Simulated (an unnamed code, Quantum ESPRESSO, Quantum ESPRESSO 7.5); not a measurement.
**Ballistic transmission: O₂ in line between two Pb chains**

How well does the junction conduct in the ballistic limit? It is: O₂ in line between two Pb chains.

Method: plane-wave DFT, PBE, GBRV ultrasoft pseudopotentials (cross-check by the unnamed code with PAW datasets), in Quantum ESPRESSO 7.5.

## Step 1: The starting structure

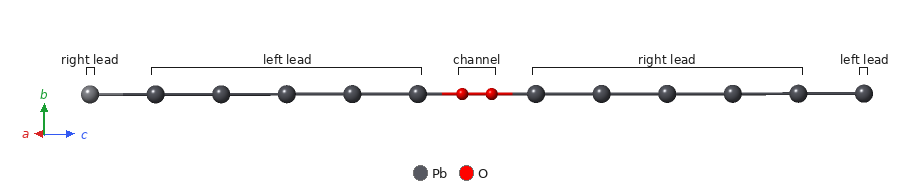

The starting structure, seen from the side, with the c axis across the page (lead dark grey, oxygen red). Some periodic images of atoms are drawn too.

The cell holds 12 atoms: 10 Pb and 2 O. Its edges and angles: a = 7.500 Å, b = 7.500 Å, c = 31.320 Å, α = 90.0°, β = 90.0°, γ = 90.0°. Regions: left lead, 5 atoms (5 Pb); channel, 2 atoms (2 O); right lead, 5 atoms (5 Pb). Vacuum lies along a and b. The structure is stacked along c, and the current runs across the ab planes.

## Step 2: SCF with pw.x

One periodic cell holds a stretch of lead, the junction and more lead; the atoms stay as built.

Contents of scf.in:

```
&control
  prefix = 'scf'
  outdir = './out'
  pseudo_dir = './pseudo'
  calculation = 'scf'
  tprnfor = .true.
/
&system
  ibrav = 0
  nat = 12
  ntyp = 2
  ecutwfc = 34
  ecutrho = 170
  occupations = 'smearing'
  smearing = 'mv'
  degauss = 0.01
/
&electrons
  conv_thr = 1e-07
  mixing_beta = 0.25
  electron_maxstep = 120
  mixing_mode = 'local-TF'
/
ATOMIC_SPECIES
  Pb  207.2000  pb_pbe_v1.uspp.F.UPF
  O   15.9990  o_pbe_v1.2.uspp.F.UPF
CELL_PARAMETERS angstrom
  7.50000000000000 0.00000000000000 0.00000000000000
  0.00000000000000 7.50000000000000 0.00000000000000
  0.00000000000000 0.00000000000000 31.32020000000000
ATOMIC_POSITIONS crystal
  Pb  0.500000000000 0.500000000000 0.000000000000
  Pb  0.500000000000 0.500000000000 0.092592001328
  Pb  0.500000000000 0.500000000000 0.185184002656
  Pb  0.500000000000 0.500000000000 0.277776003985
  Pb  0.500000000000 0.500000000000 0.370368005313
  O   0.500000000000 0.500000000000 0.432950619728
  O   0.500000000000 0.500000000000 0.474457378944
  Pb  0.500000000000 0.500000000000 0.537039993359
  Pb  0.500000000000 0.500000000000 0.629631994687
  Pb  0.500000000000 0.500000000000 0.722223996015
  Pb  0.500000000000 0.500000000000 0.814815997344
  Pb  0.500000000000 0.500000000000 0.907407998672
K_POINTS automatic
  1 1 3 0 0 0
```

Started as:

```console
> OMP_NUM_THREADS=1 mpirun -n 2 pw.x -nk 1 -in scf.in > scf.out
```

What it wrote:

```text
Program PWSCF v.7.5 starts
[citation notice left out]

     Parallel version (MPI & OpenMP), running on       2 processor cores
     Number of MPI processes:                 2
     Threads/MPI process:                     1

     MPI processes distributed on     1 nodes
[...]
Current dimensions of program PWSCF are:
     Max number of different atomic species (ntypx) = 10
     Max number of k-points (npk) =  40000
     Max angular momentum in pseudopotentials (lmaxx) =  4
     Message from routine setup:
     using ibrav=0 with symmetry is DISCOURAGED, use correct ibrav instead

     R & G space division:  proc/nbgrp/npool/nimage =       2
     Subspace diagonalization in iterative solution of the eigenvalue problem:
     a serial algorithm will be used

     Parallelization info
     --------------------
     sticks:   dense  smooth     PW     G-vecs:    dense   smooth      PW
     Min        1354    1088    276               222498   159268   20280
     Max        1355    1089    277               222519   159279   20287
     Sum        2709    2177    553               445017   318547   40567

     Using Slab Decomposition

     bravais-lattice index     =            0
     lattice parameter (alat)  =      14.1729  a.u.
     unit-cell volume          =   11888.9542 (a.u.)^3
     number of atoms/cell      =           12
     number of atomic types    =            2
     number of electrons       =       152.00
     number of Kohn-Sham states=           91
     kinetic-energy cutoff     =      34.0000  Ry
     charge density cutoff     =     170.0000  Ry
     scf convergence threshold =      1.0E-07
     mixing beta               =       0.2500
     number of iterations used =            8  local-TF  mixing
     Exchange-correlation= SLA  PW   PBE  PBE
                           (   1   4   3   4   0   0   0)

     celldm(1)=  14.172946  celldm(2)=   0.000000  celldm(3)=   0.000000
     celldm(4)=   0.000000  celldm(5)=   0.000000  celldm(6)=   0.000000

     crystal axes: (cart. coord. in units of alat)
               a(1) = (   1.000000   0.000000   0.000000 )
               a(2) = (   0.000000   1.000000   0.000000 )
               a(3) = (   0.000000   0.000000   4.176027 )

     reciprocal axes: (cart. coord. in units 2 pi/alat)
               b(1) = (  1.000000  0.000000  0.000000 )
               b(2) = (  0.000000  1.000000  0.000000 )
               b(3) = (  0.000000  0.000000  0.239462 )

     PseudoPot. # 1 for Pb read from file:
     ./pseudo/pb_pbe_v1.uspp.F.UPF
     Pseudo is Ultrasoft + core correction, Zval = 14.0
     Generated by new atomic code, or converted to UPF format
     Using radial grid of  899 points,  6 beta functions with:
                l(1) =   0
                l(2) =   0
                l(3) =   1
                l(4) =   1
                l(5) =   2
                l(6) =   2
     Q(r) pseudized with  6 coefficients,  rinner =    1.000   1.000   1.000
                                                       1.000   1.000

     PseudoPot. # 2 for O  read from file:
     ./pseudo/o_pbe_v1.2.uspp.F.UPF
     Pseudo is Ultrasoft + core correction, Zval =  6.0
     Generated by new atomic code, or converted to UPF format
     Using radial grid of  737 points,  5 beta functions with:
                l(1) =   0
                l(2) =   0
                l(3) =   1
                l(4) =   1
                l(5) =   2
     Q(r) pseudized with  8 coefficients,  rinner =    0.900   0.900   0.900
                                                       0.900   0.900

     atomic species   valence    mass     pseudopotential
     Pb               14.00   207.20000     Pb( 1.00)
     O                 6.00    15.99900     O ( 1.00)

      8 Sym. Ops. (no inversion) found

   Cartesian axes

     site n.     atom                  positions (alat units)
         1        Pb     tau(   1) = (   0.5000000   0.5000000   0.0000000  )
         2        Pb     tau(   2) = (   0.5000000   0.5000000   0.3866667  )
         3        Pb     tau(   3) = (   0.5000000   0.5000000   0.7733333  )
         4        Pb     tau(   4) = (   0.5000000   0.5000000   1.1600000  )
         5        Pb     tau(   5) = (   0.5000000   0.5000000   1.5466667  )
         6        O      tau(   6) = (   0.5000000   0.5000000   1.8080133  )
         7        O      tau(   7) = (   0.5000000   0.5000000   1.9813467  )
         8        Pb     tau(   8) = (   0.5000000   0.5000000   2.2426933  )
         9        Pb     tau(   9) = (   0.5000000   0.5000000   2.6293600  )
        10        Pb     tau(  10) = (   0.5000000   0.5000000   3.0160267  )
        11        Pb     tau(  11) = (   0.5000000   0.5000000   3.4026933  )
        12        Pb     tau(  12) = (   0.5000000   0.5000000   3.7893600  )

     number of k points=     2  Marzari-Vanderbilt smearing, width (Ry)=  0.0100
                       cart. coord. in units 2pi/alat
        k(    1) = (   0.0000000   0.0000000   0.0000000), wk =   0.6666667
        k(    2) = (   0.0000000   0.0000000   0.0798207), wk =   1.3333333

     Dense  grid:   445017 G-vectors     FFT dimensions: (  60,  60, 250)

     Smooth grid:   318547 G-vectors     FFT dimensions: (  54,  54, 225)

     Estimated max dynamical RAM per process >    1005.63 MB

     Estimated total dynamical RAM >       1.96 GB

     Check: negative core charge=   -0.000002

     Initial potential from superposition of free atoms

     starting charge     151.9765, renormalised to     152.0000

     negative rho (up, down):  1.538E-01 0.000E+00
     Starting wfcs are   98 randomized atomic wfcs

     total cpu time spent up to now is        5.6 secs

     per-process dynamical memory:   235.9 Mb

     Self-consistent Calculation

     iteration #  1     ecut=    34.00 Ry     beta= 0.25
     Davidson diagonalization with overlap
     ethr =  1.00E-02,  avg # of iterations =  2.0

     Threshold (ethr) on eigenvalues was too large:
     Diagonalizing with lowered threshold

     Davidson diagonalization with overlap
     ethr =  7.28E-04,  avg # of iterations =  2.0

     negative rho (up, down):  1.533E-01 0.000E+00

     total cpu time spent up to now is       29.6 secs

     total energy              =   -1704.94174410 Ry
     estimated scf accuracy    <       1.13154043 Ry

     iteration #  2     ecut=    34.00 Ry     beta= 0.25
[...]
negative rho (up, down):  1.556E-01 0.000E+00

[...]
total energy              =   -1704.72448971 Ry
     estimated scf accuracy    <       0.62229198 Ry

     iteration #  3     ecut=    34.00 Ry     beta= 0.25
[...]
negative rho (up, down):  1.556E-01 0.000E+00

[...]
total energy              =   -1704.82155176 Ry
     estimated scf accuracy    <       0.14542103 Ry

     iteration #  4     ecut=    34.00 Ry     beta= 0.25
[...]
negative rho (up, down):  1.575E-01 0.000E+00

[...]
total energy              =   -1704.82418407 Ry
     estimated scf accuracy    <       0.04331645 Ry

     iteration #  5     ecut=    34.00 Ry     beta= 0.25
[...]
negative rho (up, down):  1.583E-01 0.000E+00

[...]
total energy              =   -1704.82055851 Ry
     estimated scf accuracy    <       0.04411430 Ry

     iteration #  6     ecut=    34.00 Ry     beta= 0.25
[...]
negative rho (up, down):  1.585E-01 0.000E+00

[...]
total energy              =   -1704.82325379 Ry
     estimated scf accuracy    <       0.00681054 Ry

     iteration #  7     ecut=    34.00 Ry     beta= 0.25
[...]
negative rho (up, down):  1.607E-01 0.000E+00

[...]
total energy              =   -1704.82369317 Ry
     estimated scf accuracy    <       0.00189875 Ry

     iteration #  8     ecut=    34.00 Ry     beta= 0.25
[...]
negative rho (up, down):  1.618E-01 0.000E+00

[...]
total energy              =   -1704.82422018 Ry
     estimated scf accuracy    <       0.00179932 Ry

     iteration #  9     ecut=    34.00 Ry     beta= 0.25
[...]
negative rho (up, down):  1.641E-01 0.000E+00

[...]
total energy              =   -1704.82434867 Ry
     estimated scf accuracy    <       0.00025332 Ry

     iteration # 10     ecut=    34.00 Ry     beta= 0.25
[...]
negative rho (up, down):  1.650E-01 0.000E+00

[...]
total energy              =   -1704.82439465 Ry
     estimated scf accuracy    <       0.00018176 Ry

     iteration # 11     ecut=    34.00 Ry     beta= 0.25
[...]
negative rho (up, down):  1.653E-01 0.000E+00

[...]
total energy              =   -1704.82440491 Ry
     estimated scf accuracy    <       0.00003882 Ry

     iteration # 12     ecut=    34.00 Ry     beta= 0.25
[...]
negative rho (up, down):  1.650E-01 0.000E+00

[...]
total energy              =   -1704.82441216 Ry
     estimated scf accuracy    <       0.00001438 Ry

     iteration # 13     ecut=    34.00 Ry     beta= 0.25
[...]
negative rho (up, down):  1.649E-01 0.000E+00

[...]
total energy              =   -1704.82441372 Ry
     estimated scf accuracy    <       0.00000164 Ry

     iteration # 14     ecut=    34.00 Ry     beta= 0.25
[...]
negative rho (up, down):  1.649E-01 0.000E+00

[...]
total energy              =   -1704.82441528 Ry
     estimated scf accuracy    <       0.00000058 Ry

     iteration # 15     ecut=    34.00 Ry     beta= 0.25
[...]
negative rho (up, down):  1.648E-01 0.000E+00

[...]
total energy              =   -1704.82441544 Ry
     estimated scf accuracy    <       0.00000023 Ry

     iteration # 16     ecut=    34.00 Ry     beta= 0.25
[...]
negative rho (up, down):  1.649E-01 0.000E+00

[...]
End of self-consistent calculation

          k = 0.0000 0.0000 0.0000 ( 39837 PWs)   bands (ev):

   -26.4112 -20.4218 -19.2617 -18.8319 -18.7674 -18.7674 -18.7607 -18.7607
   -18.7250 -18.7249 -18.7239 -18.7238 -18.7041 -18.5323 -18.3927 -18.3927
   -18.3741 -18.3250 -18.3250 -18.2643 -18.2643 -18.1945 -18.1926 -18.1890
   -18.1890 -18.1872 -18.1853 -18.1731 -18.1712 -18.1602 -18.1583 -18.1519
   -18.1501 -18.1449 -18.1429 -18.1416 -18.1089 -18.1089 -18.0445 -18.0445
   -18.0397 -18.0397 -18.0380 -18.0379 -17.9887 -17.9728 -17.9728 -17.9548
   -17.9548 -17.8059 -17.7408 -16.4895 -12.2538 -10.7610 -10.6356 -10.3373
   -10.1517  -9.5372  -9.2485  -8.2832  -8.0488  -8.0488  -7.9700  -6.9625
    -6.5478  -3.3254  -3.3254  -3.1708  -2.3705  -1.9154  -1.9154  -1.7171
    -1.7171  -1.5837  -1.5837  -1.1172  -1.1172  -0.9104  -0.9104  -0.8134
    -0.2492  -0.2492   0.0487   0.0600   0.0600   0.7439   0.7439   1.0772
     1.0773   1.4870   1.4871

          k = 0.0000 0.0000 0.0798 ( 39814 PWs)   bands (ev):

   -26.4112 -20.4218 -19.2616 -18.8353 -18.7674 -18.7674 -18.7607 -18.7607
   -18.7250 -18.7249 -18.7239 -18.7238 -18.6908 -18.5557 -18.3927 -18.3927
   -18.3484 -18.3250 -18.3250 -18.2643 -18.2643 -18.1945 -18.1926 -18.1891
   -18.1891 -18.1872 -18.1853 -18.1731 -18.1712 -18.1648 -18.1602 -18.1583
   -18.1519 -18.1501 -18.1449 -18.1429 -18.1088 -18.1088 -18.0446 -18.0446
   -18.0397 -18.0397 -18.0380 -18.0379 -17.9727 -17.9727 -17.9720 -17.9549
   -17.9549 -17.8155 -17.7370 -16.4895 -12.2538 -10.7685 -10.6045 -10.4151
   -10.0340  -9.7040  -9.0456  -8.5481  -8.0487  -8.0487  -7.6661  -7.2028
    -6.4373  -3.3254  -3.3254  -3.2599  -2.1658  -1.9028  -1.9028  -1.7715
    -1.7715  -1.4901  -1.4901  -1.2487  -1.2487  -1.1290  -0.7659  -0.7659
    -0.3936  -0.3936   0.1992   0.1992   0.4075   0.6287   0.6287   1.1597
     1.1597   1.1791   1.4598

     the Fermi energy is    -1.2087 ev

!    total energy              =   -1704.82441553 Ry
     estimated scf accuracy    <       0.00000005 Ry
     smearing contrib. (-TS)   =      -0.00365910 Ry
     internal energy E=F+TS    =   -1704.82075643 Ry

     The total energy is F=E-TS. E is the sum of the following terms:
     one-electron contribution =   -1572.30123993 Ry
     hartree contribution      =     833.10367810 Ry
     xc contribution           =    -647.43288420 Ry
     ewald contribution        =    -318.19031040 Ry

     convergence has been achieved in  16 iterations

     negative rho (up, down):  1.649E-01 0.000E+00

     Forces acting on atoms (cartesian axes, Ry/au):

     atom    1 type  1   force =     0.00000000    0.00000000    0.00620629
     atom    2 type  1   force =     0.00000000    0.00000000    0.00302616
     atom    3 type  1   force =     0.00000000    0.00000000    0.00517204
     atom    4 type  1   force =     0.00000000    0.00000000   -0.03317804
     atom    5 type  1   force =     0.00000000    0.00000000   -0.11820637
     atom    6 type  2   force =     0.00000000    0.00000000   -0.02894188
     atom    7 type  2   force =     0.00000000    0.00000000    0.02887049
     atom    8 type  1   force =     0.00000000    0.00000000    0.11818398
     atom    9 type  1   force =     0.00000000    0.00000000    0.03329937
     atom   10 type  1   force =     0.00000000    0.00000000   -0.00514812
     atom   11 type  1   force =     0.00000000    0.00000000   -0.00306904
     atom   12 type  1   force =     0.00000000    0.00000000   -0.00621488

     Total force =     0.178801     Total SCF correction =     0.000533

[...]
=------------------------------------------------------------------------------=
   JOB DONE.
=------------------------------------------------------------------------------=
```

Run time: 4.1 min. Hardware: 2 MPI ranks of Arm Neoverse V1, shared host; peak memory 1.9 GiB.

Numbers from this step:

| Item | Value |
| --- | --- |
| free energy | -23195.3178 eV |
| Fermi energy | -1.209 eV |

The program's own clock; routines nest. Time by routine:

```
     routine  wall time (s)  calls
       PWSCF          245.8      1
   electrons          236.6      1
     c_bands          152.8     17
     cegterg          150.2     34
       h_psi          95.94    165
        fftw          78.64  17710
    vloc_psi          69.32    165
    sum_band          42.64     17
        newd          20.16     17
      calbec          19.59    207
     mix_rho          19.06     17
h_psi:calbec          12.98    165
  add_vuspsi          12.79    165
       s_psi          12.73    165
```

The run needed 16 iterations to bring the estimated error under 1e-07 Ry; the largest force on any atom, held or free, is 3.04 eV/Å.

(Part 1 of 4 ends here.)

[Logs are printed without paths, hosts, clocks, repeated set-up lines and the standing remarks that a program may print on its own settings, such as how far it seeks lower states.]

[Hosts, paths, dates, database ids (printed as entryN), source tags and the programs' standing remarks are cut or masked in the printed files.]

[Maps of the electrostatic potential energy from the unnamed code leave out the sawtooth potential of an applied field or a dipole correction, so their vacuum need not be flat; planar profiles and work functions include it.]
